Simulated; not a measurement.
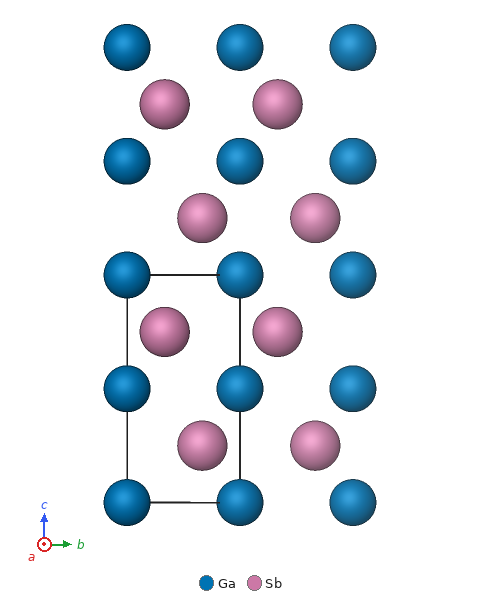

The picture looks along a close-packed row of the hexagonal mesh; c points upwards. Every atom sits on one of the three columns of the mesh; call them A, B, C in the order in which they first turn up. The sequence starts with the first layer at or above the cell's origin.

GaSb (space group P6_3/mmc, No. 194). Coordinates: the input geometry of an electronic-structure calculation (not necessarily at equilibrium); the starting structure was generated, so it need not be a known form of this composition.

Read off the stacking sequence over one period.

Answer. Ga(A) – Sb(B) – Ga(A) – Sb(C) (four layers in 6.95 Å).

How are the Sb layers alone stacked?

Answer. Sb layers alone: BC, the hexagonal close-packed type.

Which positions between or in the Sb layers do the other atoms fill?

Answer. Ga: two octahedral sites (per hexagonal cell).

Heights of the layers:

```json
{"layer": "1", "atoms (column)": "Ga(A)", "height (Å)": "0.00", "to next (Å)": "1.74"}
{"layer": "2", "atoms (column)": "Sb(B)", "height (Å)": "1.74", "to next (Å)": "1.74"}
{"layer": "3", "atoms (column)": "Ga(A)", "height (Å)": "3.47", "to next (Å)": "1.74"}
{"layer": "4", "atoms (column)": "Sb(C)", "height (Å)": "5.21", "to next (Å)": "1.74"}
```

Time and hardware: the r2SCAN single point behind this (4 atoms in its input) needed 7.1 s on 4 threads of Arm Neoverse N1. Launch command: `dft run input.yaml --threads 4 --pin off --max-ram 3686MiB --backend cpu --events-out ev --progress --plain --runs-dir out`. The host was shared, and the program was a development build.
